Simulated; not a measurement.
**Run report: Ge, geometry relaxation**

Ge (1 atom in the cell), computed with DFT, LDA, PAW with the program's default frozen-core files, scalar-relativistic, no spin polarisation.

The structure was built on a prototype by a generator; it need not be a known phase. Its volume is 0.70 times that of the source entry. It belongs to a series of runs on one base structure; here: bcc relaxed under pressure, PAW files. Figures and captions count atoms from 1; the log counts them from 0 in places.

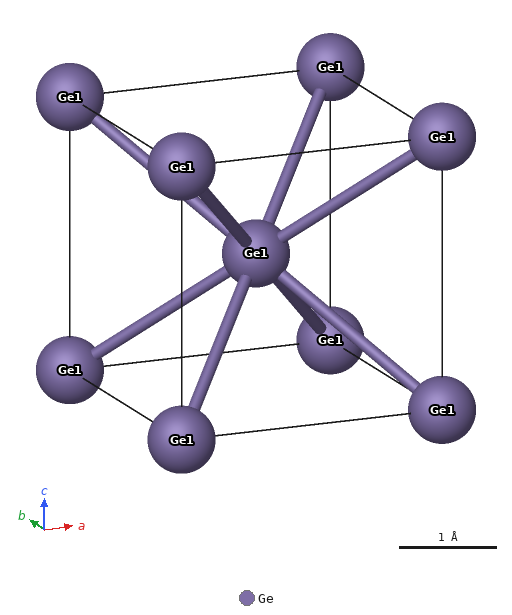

The structure as given in the input (ball-and-stick view of the cell 2 times as large as that of the calculation, set on its symmetry axes, seen slightly off an axis; atoms are numbered from 1 in the order of the input). An atom can appear more than once, as a periodic image.

Input file:
```yaml
crystal:
  lattice:
    - [-1.4647596236, 1.4647596236, 1.4647596236]
    - [1.4647596236, -1.4647596236, 1.4647596236]
    - [1.4647596236, 1.4647596236, -1.4647596236]
  atoms:
    - { symbol: Ge, position: [0.0, 0.0, 0.0] }
kpoints:
  mp_grid: { grid: [18, 18, 18] }
scf:
  occupations: { method: fermi_dirac, width: 0.08 }
hamiltonian:
  xc: lda
  pseudopotentials: { kind: paw }
output:
  forces: true
  stress: true
  eigenvalues: true
  write_density: true
  write_potential: true
  elf: true
  volumetric_format: npy
relax:
  f_tol: 0.005
  max_steps: 40
  cell: { p_target: 61.0, stress_tol: 0.03 }
```

Machine: 1 thread of Intel Xeon (Granite Rapids), 32 GiB of memory available, shared host.

Launch command:
```bash
dft run input.yaml --threads 1 --pin off --max-ram 3584MiB --backend cpu --events-out ev --progress --plain --runs-dir out
```

The program's output:
```
Engine: dft, x86_64-unknown-linux-gnu
Pseudopotentials: kind: paw
Pseudopotential: Ge, paw, valence charge 14, recommended cutoff 420 eV (normal), Ge.paw
Functional definition: SPW92
  exchange = slater_x
  correlation = pw_c
Crystal: 1 atoms, lattice volume = 12.571 Å³
Basis set: ecut = 420 eV, 225 PW (Γ)
Bands: 11, of which v1, the nominal top of the filled ones, is band 7 counted from 1 (6 counted from 0)
Symmetry: 48 space group operations
Space group: Im-3m (ITA 229), of the structure as read, at distance tolerance 2.3e-5 Å
k-points: 195 of 5832
Non-local potential: Ge, projectors of the file, l = 0: 2, l = 1: 2, l = 2: 3, l = 3: 1
PAW form: soft (Blöchl's): semilocal exchange-correlation on the pseudo side does not see the compensation charge
PAW frozen core: Ge, regenerated for the run's functional, and the local potential with it (the file was generated under x = pbe(κ = 0.804, μ = 0.2195149727645171), c = pbe(β = 0.06672455060314922))
PAW one-centre angular grid: Ge, 590 points (default); XC on 64 Gauss nodes
Initial density: superposition of atomic densities (neutral atoms: chi_scale 0, normalization atom), corrected by the library's trained network
Initial wavefunctions: pseudopotential atomic-orbital guess
Functional: x = slater, c = lda
SCF iter   1: F=—  HF=-4214.689748 eV  |F-HF|=—  |Δ(HF+E_count)|=         —  Δρ=5.91e-3  dr2=1.33e-3  ethr=1.77e-3  ⟨swp⟩=5.0  Hψ=11586  notcnv=0
preconditioner: auto → none  [metal: Δε(μ)=0.017 eV  Ē_g=30.169 eV  σ=0.080 eV  W_gap=0.05  n_scr=0 (ndim 8)  ℏωp=39.2 eV  f_vac=0.000  D(μ)=0.35/eV (n_scr^D=0)]
SCF iter   2: F=—  HF=-4214.688536 eV  |F-HF|=—  |Δ(HF+E_count)|=   1.21e-3  Δρ=2.49e-3  dr2=2.69e-4  ethr=9.48e-6  ⟨swp⟩=2.0  Hψ=4774  notcnv=0
SCF iter   3: F=—  HF=-4214.688433 eV  |F-HF|=—  |Δ(HF+E_count)|=   1.03e-4  Δρ=4.36e-4  dr2=8.56e-6  ethr=1.92e-6  ⟨swp⟩=2.0  Hψ=3116  notcnv=0
SCF iter   4: F=—  HF=-4214.688430 eV  |F-HF|=—  |Δ(HF+E_count)|=   2.52e-6  Δρ=4.22e-5  dr2=9.62e-8  ethr=6.11e-8  ⟨swp⟩=1.8  Hψ=2372  notcnv=0
iter 5 did not close the SCF: its close was put off for the readings that it lacked (scf_convergence_deferred on its scf_iter line)
SCF iter   5: F=-4214.688430 eV  HF=-4214.688430 eV  |F-HF|=3.42e-8  |Δ(HF+E_count)|=   6.16e-8  Δρ=1.44e-5  dr2=1.16e-8  ethr=6.87e-10  ⟨swp⟩=2.0  Hψ=3474  notcnv=0
SCF iter   6: F=-4214.688430 eV  HF=-4214.688430 eV  |F-HF|=3.24e-9  |Δ(HF+E_count)|=   1.36e-8  Δρ=4.90e-6  dr2=1.30e-9  ethr=8.25e-11  ⟨swp⟩=5.0  Hψ=10626  notcnv=0
SCF 1 converged in 6 iterations: F = -4214.688430 eV  dr2 = 1.30e-9
  greatest PAW one-centre occupation: 0.999 electrons in one spin orbital (limit 2), on the Ge atom at site 0 (counted from 0), in its partial waves of l = 2
relax step   1: F+E_penalty+E_count = -4214.68843030 eV  Δ(F+E_penalty+E_count) = +0.000e0 eV  max|allowed force component| = 0.000e0 eV/Å  Δτ_max = 0.0000 Å  P = +60.783 GPa  Ω = 12.571 Å³  (6 SCF iters, dr2 threshold 1.00e-7 eV, accepted)
Crystal: 1 atoms, lattice volume = 12.559 Å³
Initial density: handed on by an earlier stage of this run
Initial wavefunctions: those handed on with the density
iter 1 solved again at ethr=7.32e-10 eV; its pass at ethr=3.10e-3 eV (dr2=1.03e-7 eV) is discarded
SCF iter   1: F=—  HF=-4214.683839 eV  |F-HF|=—  |Δ(HF+E_count)|=         —  Δρ=3.31e-5  dr2=7.55e-8  ethr=7.32e-10  ⟨swp⟩=2.0  Hψ=16225  notcnv=0
preconditioner: auto → none  [metal: Δε(μ)=0.022 eV  Ē_g=30.227 eV  σ=0.080 eV  W_gap=0.07  n_scr=0 (ndim 8)  ℏωp=39.2 eV  f_vac=0.000  D(μ)=0.35/eV (n_scr^D=0)]
SCF iter   2: F=-4214.683839 eV  HF=-4214.683839 eV  |F-HF|=3.86e-9  |Δ(HF+E_count)|=   8.81e-9  Δρ=1.59e-5  dr2=1.50e-8  ethr=5.39e-10  ⟨swp⟩=6.0  Hψ=8870  notcnv=0
SCF 2 converged in 2 iterations: F = -4214.683839 eV  dr2 = 1.50e-8
relax step   2: F+E_penalty+E_count = -4214.68383927 eV  Δ(F+E_penalty+E_count) = +4.591e-3 eV  max|allowed force component| = 0.000e0 eV/Å  Δτ_max = 0.0000 Å  P = +61.087 GPa  Ω = 12.559 Å³  energy of the carried Pulay correction = +5.071e-6 eV  (2 SCF iters, dr2 threshold 1.00e-7 eV, accepted)
Crystal: 1 atoms, lattice volume = 12.562 Å³
iter 1 solved again at ethr=2.21e-11 eV; its pass at ethr=3.10e-3 eV (dr2=3.09e-9 eV) is discarded
SCF iter   1: F=—  HF=-4214.685157 eV  |F-HF|=—  |Δ(HF+E_count)|=         —  Δρ=7.06e-6  dr2=1.93e-9  ethr=2.21e-11  ⟨swp⟩=2.0  Hψ=16256  notcnv=0
preconditioner: auto → none  [metal: Δε(μ)=0.022 eV  Ē_g=30.225 eV  σ=0.080 eV  W_gap=0.07  n_scr=0 (ndim 8)  ℏωp=39.2 eV  f_vac=0.000  D(μ)=0.35/eV (n_scr^D=0)]
SCF iter   2: F=-4214.685157 eV  HF=-4214.685157 eV  |F-HF|=9.66e-10  |Δ(HF+E_count)|=   2.17e-9  Δρ=3.56e-6  dr2=4.83e-10  ethr=1.38e-11  ⟨swp⟩=5.0  Hψ=8391  notcnv=0
SCF 3 converged in 2 iterations: F = -4214.685157 eV  dr2 = 4.83e-10
relax step   3: F+E_penalty+E_count = -4214.68515746 eV  Δ(F+E_penalty+E_count) = -1.318e-3 eV  max|allowed force component| = 0.000e0 eV/Å  Δτ_max = 0.0000 Å  P = +61.000 GPa  Ω = 12.562 Å³  energy of the carried Pulay correction = +3.617e-6 eV  (2 SCF iters, dr2 threshold 1.91e-8 eV, accepted)
Initial wavefunctions: pseudopotential atomic-orbital guess (no wavefunctions were taken with the density)
iter 1 solved again at ethr=1.43e-7 eV; its pass at ethr=3.10e-3 eV (dr2=2.01e-5 eV) is discarded
SCF iter   1: F=—  HF=-4214.685153 eV  |F-HF|=—  |Δ(HF+E_count)|=         —  Δρ=3.65e-6  dr2=4.86e-10  ethr=1.43e-7  ⟨swp⟩=2.0  Hψ=16649  notcnv=0
eigensolver tolerance schedule: the retry pair's looser diagonalisation over-reported the residual by 41235.38 of it (diagonalisation noise at an unbounded share of the residual, at the tolerance the schedule requests for it); recorded, not acted on — ethr = c·dr2/N_el stays at c = 1.0e-1
SCF iter   2: F=—  HF=-4214.685153 eV  |F-HF|=—  |Δ(HF+E_count)|=   4.79e-7  Δρ=1.90e-6  dr2=1.37e-10  ethr=3.47e-12  ⟨swp⟩=2.7  Hψ=3721  notcnv=0
SCF iter   3: F=—  HF=-4214.685153 eV  |F-HF|=—  |Δ(HF+E_count)|=  2.49e-10  Δρ=3.48e-7  dr2=9.20e-12  ethr=1.00e-12  ⟨swp⟩=2.0  Hψ=3497  notcnv=0
SCF iter   4: F=-4214.685153 eV  HF=-4214.685153 eV  |F-HF|=0.00e0  |Δ(HF+E_count)|=  4.55e-12  Δρ=5.06e-8  dr2=1.05e-13  ethr=1.00e-12  ⟨swp⟩=4.0  Hψ=7085  notcnv=0
SCF 4 converged in 4 iterations: F = -4214.685153 eV  dr2 = 1.05e-13
relax step   4: F+E_penalty+E_count = -4214.68515289 eV  Δ(F+E_penalty+E_count) = +4.569e-6 eV  max|allowed force component| = 0.000e0 eV/Å  Δτ_max = 0.0000 Å  P = +61.000 GPa  Ω = 12.562 Å³  stress off target by 4.33e-4 GPa  SCF on the basis re-selected at this cell (its energy is not comparable with the rows above)  (4 SCF iters)
```

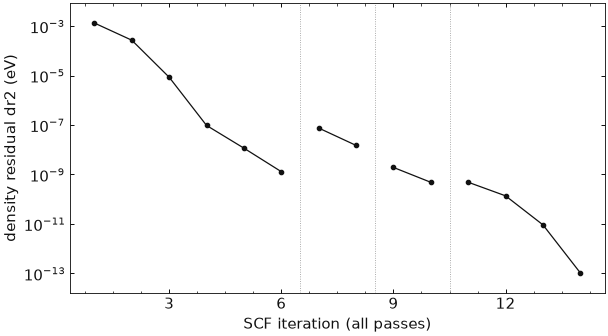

Convergence of the self-consistent field: density residual dr2 against the SCF iteration. The dotted lines part the SCF passes of the relaxation: geometry steps, rejected trials and re-solves on a re-selected basis. The passes take 6, 2, 2 and 4 iterations.

```
basis re-selected at this cell: Δ(F+E_penalty+E_count) = +4.569e-6 eV, ΔP = -0.000 GPa vs the last step (what re-selecting the basis moved, of the pressure what is left beyond the Pulay correction that the steps carried, after the strain that the cell walked since its last selection, with what the two solves' SCF thresholds leave and, on support functions, any second-order correction that the steps lacked; it is no measure of the basis error at this ecutwfc). This SCF's stress stands 4.33e-4 GPa from its target on what of the cell is left free (relax.cell.stress_tol is 3.00e-2 GPa) and its largest allowed force component is 0.00e0 eV/Å (relax.f_tol is 5.00e-3 eV/Å): within both
SCF converged after 4 iterations
Free energy (F): -4214.685153 eV
Harris-Foulkes:  -4214.685153 eV  (|F-HF|=0.00e0)
Internal energy: -4214.677651 eV  (E = F + TS)
E sigma→0 (E₀):  -4214.681402 eV
Entropy (-TS):   -0.007502 eV (-7.502 meV/atom)
Fermi energy:    18.147000 eV
--- Per-component energies (eV) ---
  E_band       = -24.189117
  E_kinetic    = 118.714842
  E_local      = -1788.296105  (includes V_loc(G=0)·N_el)
  E_nonlocal   = 421.185080
  E_hartree    = 803.584548
  E_xc         = -79.138223
  E_vxc        = -70.113269  (∫ρ·V_xc dr)
  E_paw        = -1939.197056  (= ΣΔE_a)
  E_vpaw       = -312.849059  (= ΣTr[D̂ρ^β])
  E_aug_tail   = 0.000294  (compensation charges beyond the density's cutoff)
  E_ewald      = -1753.439356
  E_core_change = 1.908326  (= ΣΔE_core)
  E_smearing   = -0.007502  (= −TS)
  E_closure    = 0.000000  (closes the sum)
  Σ components = -4214.685153   (vs F -4214.685153, Δ=0.00e0)
--- Forces (eV/Å), atoms counted from 1 ---
  atom   1  Ge     0.00000000    -0.00000000    -0.00000000
  max |Σ_I F_I| component: 4.11e-31 eV/Å
--- Stress (GPa, compression-positive) ---
       60.999567       0.000000       0.000000
        0.000000      60.999567      -0.000000
        0.000000      -0.000000      60.999567
  P = ⅓ Tr σ = 60.9996 GPa (609.996 kbar)
--- Band table (eV; the first three rows and the last of 195) ---
  k-point 0: bands = ["-7.1176", "-7.1176", "-7.1176", "-6.8546", "-6.8546", "0.8670", "32.3083", "32.3083", "32.3083", "36.5901", "36.5901"]
  k-point 1: bands = ["-7.1210", "-7.1147", "-7.1052", "-6.8581", "-6.8547", "0.9778", "31.1028", "31.5917", "32.0745", "35.3741", "35.4661"]
  k-point 2: bands = ["-7.1307", "-7.1073", "-7.0693", "-6.8676", "-6.8549", "1.3110", "28.4502", "30.2318", "31.4148", "33.9782", "34.3137"]
  k-point 194: bands = ["-7.2353", "-7.2353", "-6.7314", "-6.7314", "-6.7314", "17.1812", "17.1812", "17.1812", "18.8635", "22.2246", "22.2246"]
--- Relaxed structure (3 steps of the walk, 3 accepted, 1 SCFs on fresh bases) ---
  F+E_penalty+E_count = -4214.68515289 eV   max|allowed force component| = 0.000e0 eV/Å   (the final SCF, on the basis selected at the relaxed cell)
  cell:  # Å, volume = 12.5621 Å³
    - [-1.4644247001125628, 1.4644247001125628, 1.4644247001125628]
    - [1.4644247001125628, -1.4644247001125628, 1.4644247001125628]
    - [1.4644247001125628, 1.4644247001125628, -1.4644247001125628]
  atoms:
    - { symbol: Ge, position: [0.0, 0.0, 0.0] }
```

Trajectory as extended XYZ (Å, eV, eV/Å), 4 frames, from step=1 to step=4:
```
1
Lattice="-1.4648 1.4648 1.4648 1.4648 -1.4648 1.4648 1.4648 1.4648 -1.4648" Properties=species:S:1:pos:R:3:forces:R:3 step=1 energy=-4214.68843 pressure_GPa=60.78
Ge    0.0000    0.0000    0.0000    0.0000   0.0000   0.0000
1
Lattice="-1.4643 1.4643 1.4643 1.4643 -1.4643 1.4643 1.4643 1.4643 -1.4643" Properties=species:S:1:pos:R:3:forces:R:3 step=2 energy=-4214.68384 pressure_GPa=61.09
Ge    0.0000    0.0000    0.0000    0.0000   0.0000   0.0000
1
Lattice="-1.4644 1.4644 1.4644 1.4644 -1.4644 1.4644 1.4644 1.4644 -1.4644" Properties=species:S:1:pos:R:3:forces:R:3 step=3 energy=-4214.68516 pressure_GPa=61.00
Ge    0.0000    0.0000    0.0000    0.0000   0.0000   0.0000
1
Lattice="-1.4644 1.4644 1.4644 1.4644 -1.4644 1.4644 1.4644 1.4644 -1.4644" Properties=species:S:1:pos:R:3:forces:R:3 step=4 energy=-4214.68515 pressure_GPa=61.00
Ge    0.0000    0.0000    0.0000    0.0000   0.0000   0.0000
```

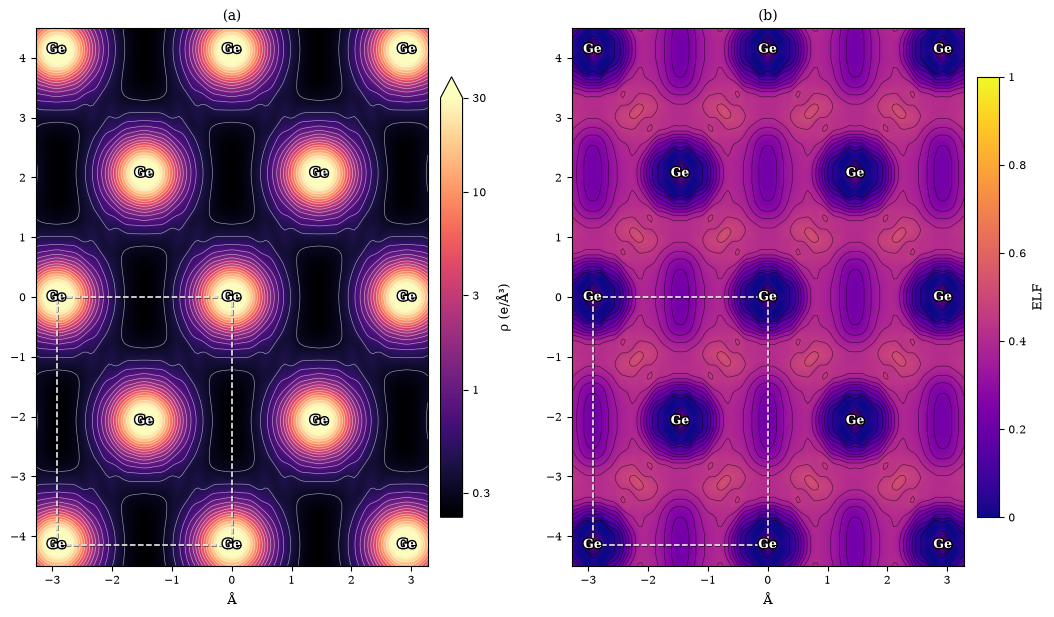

(a) valence charge density (pseudo); (b) ELF on the (110) plane of the conventional cell. Away from the nuclei the density in this plane falls to 0.23 e/Å³ at its lowest. The plotted fields are those of the smooth pseudo-waves, so they aren't physical inside the PAW spheres.

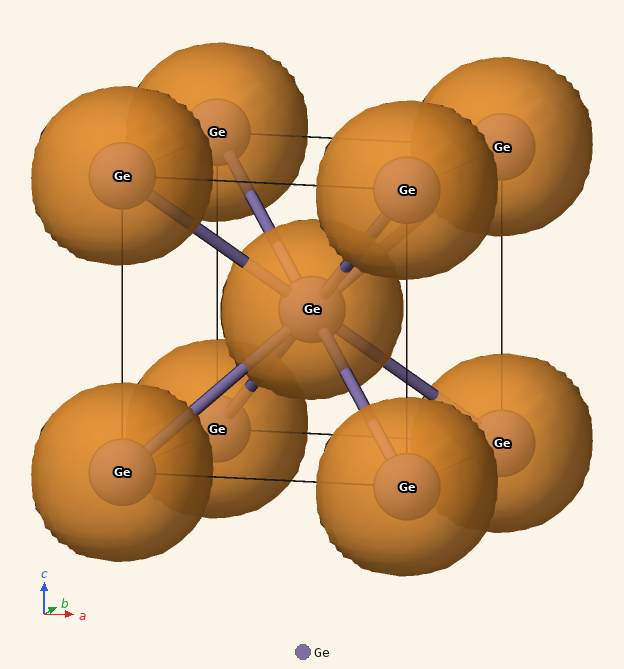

Isosurface of the valence charge density (pseudo) at 0.6 e/Å³ (orange), seen slightly off an axis. Sticks mark near contacts. The outline is the cell set on symmetry axes. At this value the density breaks into separate islands; it holds about 75 % of the electrons treated as valence (semicore included). It is pinched off along the Ge–Ge (2.54 Å) contacts. On the grid the lowest density along these lines, outside the cores, is 0.39 e/Å³ (Ge–Ge, 2.54 Å).

Summary:

| quantity | value |
| --- | --- |
| outcome | converged |
| space group (tolerance 0.01 Å) | Im-3m (229) |
| electrons treated | 14 |
| free energy | −4214.6852 eV |
| Fermi energy | 18.147 eV |
| pressure | 61.00 GPa |
| final volume | 12.56 Å³ |
| largest force (length of the vector) at the end | under 0.001 eV/Å |
| final cell | a = 2.536 Å, b = 2.536 Å, c = 2.536 Å, α = 109.47°, β = 109.47°, γ = 109.47° |
| wall time | 4.1 s |
| peak memory | 0.37 GiB |

The cell was relaxed to the target pressure of the input; what is minimised is then the enthalpy E + pV.
